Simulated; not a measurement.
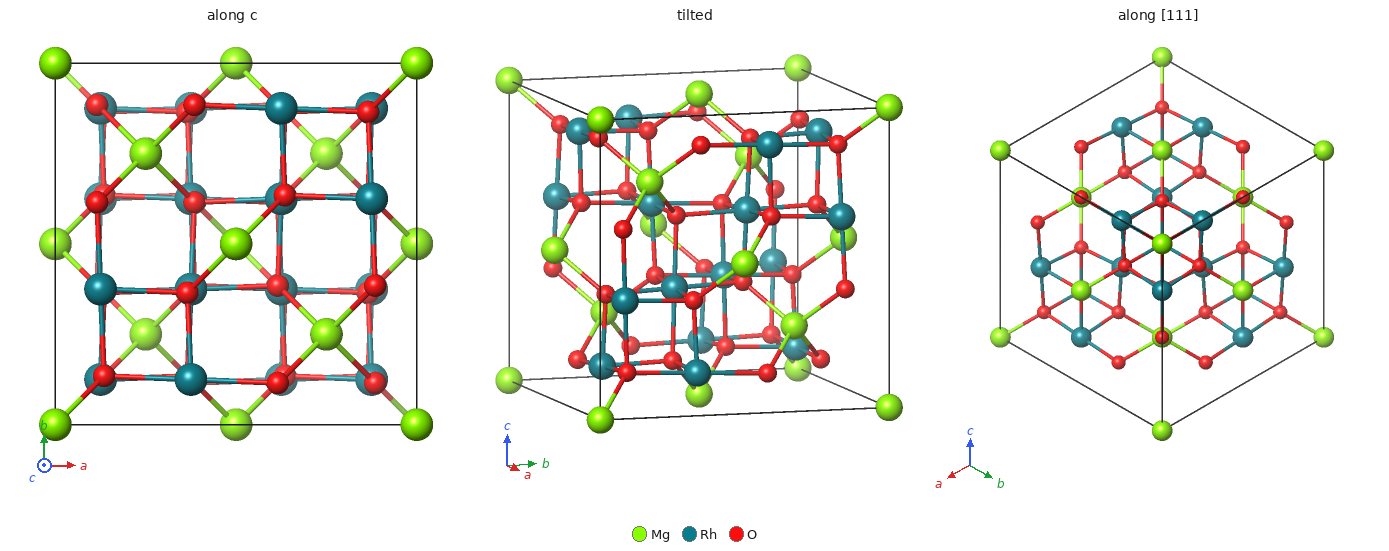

Shown here is a ball-and-stick view of the crystal, taken along the c axis, slightly off an axis and along [111]. Atoms at the boundary of the conventional unit cell (the box) are drawn once for each face, edge or corner they touch.

Edges and angles: a = 8.530 Å, b = 8.530 Å, c = 8.530 Å, α = 90.00°, β = 90.00°, γ = 90.00°.

The composition is MgRh2O4.

Give the crystal system and centring.

Face-centred cubic.

Space group?

Fd-3m (No. 227), with Mg on 8a, Rh on 16d and O on 32e.

Identify the structure type.

Spinel.

Which atoms are bonded to Mg?

Each Mg has four O in a tetrahedral arrangement at about 2.0 Å. Not all metal-metal contacts are counted.

Describe the environment of the Rh atoms.

Six O in a distorted octahedral arrangement at about 2.1 Å. Not all metal-metal contacts are counted.

Is the bonded network molecular, chain-like, layered or three-dimensional?

The bonds build a three-dimensional framework.

The initial geometry was a structure as deposited in the Crystallography Open Database. Earlier steps of the study may have refined or changed the cell and positions. A calculation with the program used it as input.

The run behind this (14 atoms in its input) took 50 s of wall time on one thread of Arm Neoverse V2. The command was `dft run input.yaml --threads 1 --pin off --max-ram 3072MiB --backend cpu --events-out ev --progress --plain --runs-dir out`. The host was shared with other jobs. The program was a development build.
